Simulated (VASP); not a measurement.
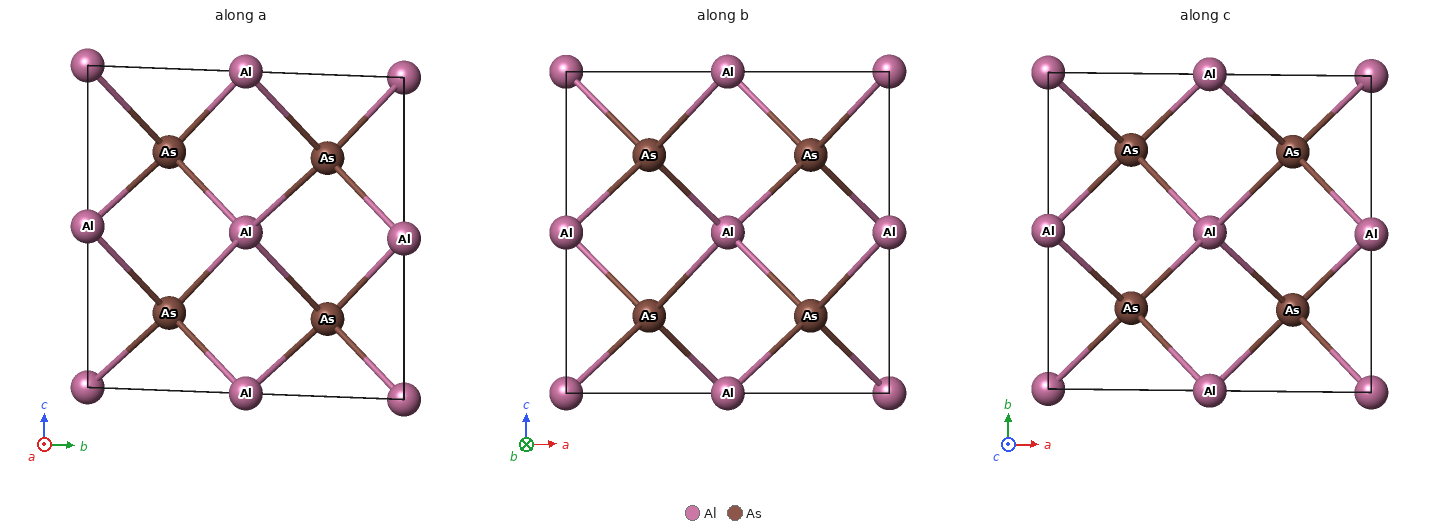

The structure above is drawn in ball-and-stick style and viewed along the a axis, along the b axis and along the c axis. The drawn cell (a repeat of the simulation cell) is drawn as a box.

Lattice parameters: a = 5.717 Å, b = 5.602 Å, c = 5.695 Å, α = 92.19°, β = 89.94°, γ = 90.63°. Put a along x and b in the xy plane.

Convert the drawing into a POSCAR file, with free fractional coordinates to two decimals.

Answer.
```
Al As
1.0
     5.717    0.000    0.000
    -0.061    5.602    0.000
     0.006   -0.218    5.691
Al As
4 4
Direct
  0.50 0.00 0.00
  0.00 0.50 0.00
  0.00 0.00 0.50
  0.50 0.50 0.50
  0.76 0.26 0.24
  0.26 0.76 0.24
  0.26 0.26 0.74
  0.76 0.76 0.74
```

The structure comes from a structure type filled with these elements by a generator (whether the compound takes this form wasn't checked). Earlier steps of the study may have refined or changed the cell and positions. A calculation with VASP used it as input.
